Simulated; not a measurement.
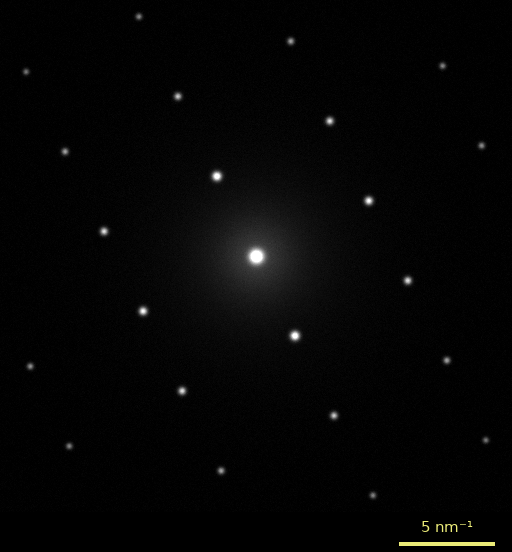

Kinematic zone-axis pattern, calculated for 200 keV electrons with B = 0.3 Å².

Phase: Ru, space group Im-3m (No. 229), a = 3.020 Å. Structure: the geometry relaxed with DFT, PBEsol, plane waves (420 eV) with PAW, scalar-relativistic; the starting structure was generated, so it need not be a known form of this composition.

Measure the pattern against the scale bar and name the zone.

Answer. The spots form a rectangular net whose two shortest vectors correspond to d = 2.14 Å and 1.51 Å, 90.0° apart. They index as 1 -1 0 and 0 0 2, so the zone axis is ±[110] (or an equivalent direction of <110>).

Which reflections of this zone are missing, and why?

Answer. The lattice centring (I) removes all reflections that break h + k + l = 2n.

Time and hardware: the PBEsol relaxation behind this took 3.1 s on 2 threads of Intel Xeon 6975P-C (Granite Rapids). The host was shared, and the program was a development build.
